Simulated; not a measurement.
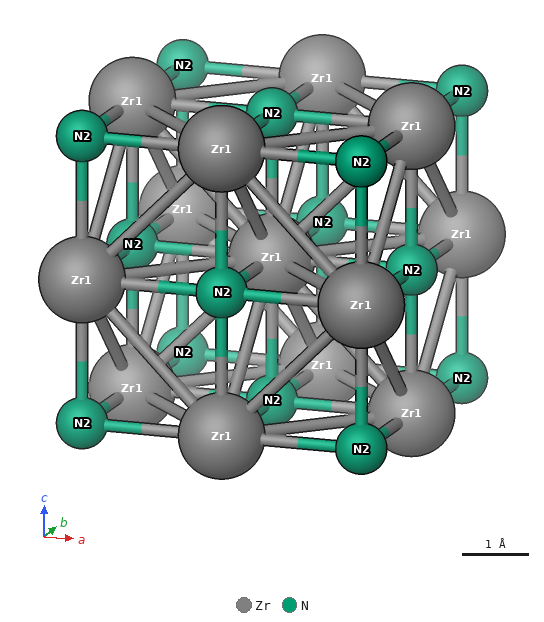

Fig. 1: The structure as given in the input (ball-and-stick view of the cell 4 times as large as that of the calculation, set on its symmetry axes, seen slightly off an axis; atoms are numbered from 1 in the order of the input). Near neighbours in the crystal (not all of them lie inside the picture): Zr has 6 N at 2.28 Å and 12 Zr at 3.22 Å; N has 6 Zr at 2.28 Å.

## ZrN: a failed or faulty run and its cure

System: ZrN (Fm-3m, 2 atoms in the cell).
Method of the first run: DFT, PBEsol, plane waves, PAW, Ueff = 4 eV on N f.

The structure was built on a prototype by a generator; it need not be a known phase. Text and figures count atoms from 1; the logs count them from 0 in places.

### Input, the first run
```yaml
crystal:
  lattice:
    - [0.0, 2.2758239707, 2.2758239707]
    - [2.2758239707, 0.0, 2.2758239707]
    - [2.2758239707, 2.2758239707, 0.0]
  atoms:
    - { symbol: Zr, position: [0.5, 0.5, 0.5] }
    - { symbol: "N", position: [0.0, 0.0, 0.0] }
basis:
  ecutwfc: 420
  ecutrho_ratio: 4
kpoints:
  mp_grid: { grid: [12, 12, 12] }
hamiltonian:
  xc: pbesol
  hubbard: { sites: [{ species: "N", l: f, u_eff: 4.0 }] }
scf:
  occupations: { method: gaussian, width: 0.05 }
  max_iter: 100
output:
  forces: true
  stress: true
```

Command:
```bash
dft run input.yaml --threads 4 --pin off --max-ram 4096MiB --backend cpu --events-out ev --progress --plain --runs-dir out
```

Hardware: 4 CPU threads, shared host.

### Output (the first run)
```
Error: inconsistent input (hamiltonian.hubbard.sites[].l, hamiltonian.hubbard.sites[].shell): the file of N doesn't list 4f, and it can't be added: PBE doesn't bind the shell 4f of the free atom, whose level lies at +1.14 eV. Type an atom or ion with it (hamiltonian.pseudopotentials.projection_atoms), take another file or name another shell
```

What should be changed in this input?

This input holds a deliberate fault: a U on a shell that isn't there (`hamiltonian.hubbard`). The program refused the input: “inconsistent input (hamiltonian.hubbard.sites[].l, hamiltonian.hubbard.sites[].shell): the file of N doesn't list 4f, and it can't be added: PBE doesn't bind the shell 4f of the free atom, whose level lies at +1.14 eV …”

A run of the same system that converges differs from this input as follows (lines with − go, lines with + come):
```diff
-  hubbard: { sites: [{ species: "N", l: f, u_eff: 4.0 }] }
-  max_iter: 100
+  eigenvalues: true
```

### Output, shortened to warnings, some set-up lines, iterations and results (the second run)
```
Basis set: ecut = 420 eV, 459 PW (Γ), exchange–correlation on 48×48×48 points (8 copies of the dense FFT grid, shifted against one another)
Symmetry: 48 space group operations
k-points: 72 of 1728
Initial density: superposition of atomic densities (neutral atoms: chi_scale 0, normalization atom), corrected by the library's trained network
[...]
SCF iter   1: F=—  HF=-4510.991606 eV  |F-HF|=—  |Δ(HF+E_count)|=         —  Δρ=1.17e-2  dr2=3.29e-2  ethr=1.77e-3  ⟨swp⟩=5.1  Hψ=4648  notcnv=0
SCF iter   2: F=—  HF=-4510.984040 eV  |F-HF|=—  |Δ(HF+E_count)|=   7.57e-3  Δρ=3.00e-3  dr2=2.51e-3  ethr=1.94e-4  ⟨swp⟩=2.0  Hψ=1755  notcnv=0  defer=32
SCF iter   3: F=—  HF=-4510.983532 eV  |F-HF|=—  |Δ(HF+E_count)|=   5.08e-4  Δρ=5.25e-4  dr2=4.59e-5  ethr=1.48e-5  ⟨swp⟩=2.0  Hψ=1093  notcnv=0  defer=32
SCF iter   4: F=—  HF=-4510.983525 eV  |F-HF|=—  |Δ(HF+E_count)|=   6.28e-6  Δρ=9.95e-5  dr2=1.41e-6  ethr=2.70e-7  ⟨swp⟩=2.3  Hψ=1153  notcnv=0  defer=32
SCF iter   5: F=-4510.983525 eV  HF=-4510.983525 eV  |F-HF|=1.89e-9  |Δ(HF+E_count)|=   1.04e-7  Δρ=7.48e-6  dr2=5.06e-9  ethr=8.30e-9  ⟨swp⟩=2.5  Hψ=1270  notcnv=0  defer=32
SCF iter   6: F=-4510.983525 eV  HF=-4510.983525 eV  |F-HF|=3.46e-11  |Δ(HF+E_count)|=   2.80e-9  Δρ=9.11e-7  dr2=6.51e-11  ethr=2.98e-11  ⟨swp⟩=3.2  Hψ=3181  notcnv=0
SCF 1 converged in 6 iterations: F = -4510.983525 eV  dr2 = 6.51e-11
SCF converged after 6 iterations
Free energy (F): -4510.983525 eV
Harris-Foulkes:  -4510.983525 eV  (|F-HF|=3.46e-11)
Internal energy: -4510.983489 eV  (E = F + TS)
E sigma→0 (E₀):  -4510.983507 eV
Entropy (-TS):   -0.000037 eV (-0.018 meV/atom)
Fermi energy:    17.915146 eV
--- Per-component energies (eV) ---
  E_band       = -20.623817
  E_kinetic    = 468.197502
  E_local      = -610.411924  (includes V_loc(G=0)·N_el)
  E_nonlocal   = 124.922147
  E_hartree    = 183.253779
  E_xc         = -222.841453
  E_vxc        = -270.173892  (∫ρ·V_xc dr)
  E_paw        = -3021.798973  (= ΣΔE_a)
  E_vpaw       = -99.665357  (= ΣTr[D̂ρ^β])
  E_aug_tail   = 0.000115  (compensation charges beyond the density's cutoff)
  E_ewald      = -1432.498501
  E_core_change = 0.193819  (= ΣΔE_core)
  E_smearing   = -0.000037  (= −TS)
  E_closure    = -0.000000  (closes the sum)
  Σ components = -4510.983525   (vs F -4510.983525, Δ=0.00e0)
--- Forces (eV/Å), atoms counted from 1 ---
  atom   1  Zr     0.00000000     0.00000000     0.00000000
  atom   2  N     -0.00000000     0.00000000    -0.00000000
  max |Σ_I F_I| component: 2.73e-29 eV/Å
--- Stress (GPa, compression-positive) ---
        0.009033      -0.000000      -0.000000
       -0.000000       0.009033       0.000000
        0.000000       0.000000       0.009033
  P = ⅓ Tr σ = 0.0090 GPa (0.090 kbar)
```

### The two runs side by side

| quantity | the first run | the second run |
| --- | --- | --- |
| outcome | refused | converged |
| free energy per atom (eV) | – | −2255.4918 |
| gap on the mesh (eV) | – | 0.00 |
| pressure (GPa) | – | 0.01 |
| volume per atom (Å³) | – | 11.79 |
| largest force (eV/Å) | – | 0.000 |
| SCF iterations | – | 6 |
| irreducible k-points | – | 72 |
| plane waves at Γ | – | 459 |

Notes on the second run: The cell holds an odd number of electrons but the run has no spin polarisation.
